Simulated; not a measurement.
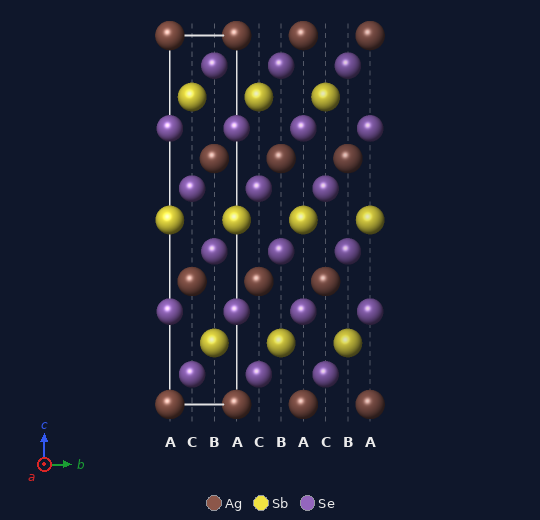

The picture looks along a close-packed row of the hexagonal mesh; c points upwards. The dashed lines mark the three columns A (0, 0), B (1/3, 2/3) and C (2/3, 1/3). The sequence starts with the first layer at or above the cell's origin.

AgSbSe2. Coordinates: the input geometry of an electronic-structure calculation (not necessarily at equilibrium); the starting structure was generated, so it need not be a known form of this composition.

**List the layers of one repeat.**

Ag(A) – Se(C) – Sb(B) – Se(A) – Ag(C) – Se(B) – Sb(A) – Se(C) – Ag(B) – Se(A) – Sb(C) – Se(B) (twelve layers in 19.64 Å).

**How are the Se layers alone stacked?**

Se layers alone: CABCAB, the cubic close-packed type.

**Which positions between or in the Se layers do the other atoms fill?**

Sb: three octahedral sites; Ag: three octahedral sites in each hexagonal cell.

The r2SCAN single point behind this (4 atoms in its input) took 5.7 s on 4 threads (processor not recorded). Launch command: `dft run input.yaml --threads 4 --pin off --max-ram 3686MiB --backend cpu --events-out ev --progress --plain --runs-dir out`. The program was a development build.
